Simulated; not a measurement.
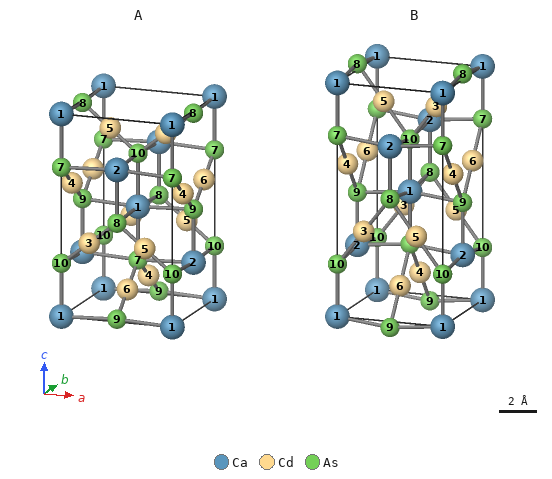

Two geometries of a crystal of CaCd2As2 (built on the BaCu2O2-141 type type), drawn at one scale. One is the start of a relaxation, the other its converged end. Style: ball-and-stick. Shown: the conventional cell (2 times the calculation's cell), slightly off an axis. Lengths and directions refer to the drawn axes.

These are results of DFT, PBEsol, plane waves, PAW, not measurements. Settings: plane-wave cutoff 420 eV; k-point mesh 4 × 4 × 4; occupations fermi dirac; smearing width 0.03 eV; no spin polarisation; cell and atoms relaxed; force threshold 0.01 eV/Å; at most 120 steps.

Q: Which geometry has the lower energy?

A: Structure B is the relaxed one. After 9 accepted moves (11 points after the start) the energy has fallen by 1088 meV per atom. The largest force component goes from 11 to 0.00037 eV/Å. The pressure goes from 29.72 to 0.00 GPa. At 2 points the geometry stayed and the basis and grid were re-selected for the new cell (energy shift of 1.9 meV per atom at most each time). The largest moves relative to the cell, 0.51 Å, are those of As7, As8, As9 and As10. As7 goes along +c. Cd and Ca stay in place. Cell: a = b 6.510 → 6.171 Å (−5.2 %), c 11.477 → 13.237 Å (+15.3 %). Volume +3.6 %. Near-neighbour distances that change, for instance: Cd3–As10 2.075 → 2.518 Å, Ca1–As8 3.258 → 3.104 Å, Ca1–As10 3.016 → 2.974 Å. Bond angles that change, for instance: Cd4–As7–Cd6 103.3° → 75.6°, Ca1–As7–Cd4 128.3° → 142.2°, As7–Ca2–As8 87.4° → 96.2°. The space group stays I4_1/amd (No. 141). The run took 2 min on 4 threads of Intel(R) Xeon(R) Processor @ 2.50GHz (Skylake/Cascade Lake), with other jobs on the host, peak memory 1 GiB.
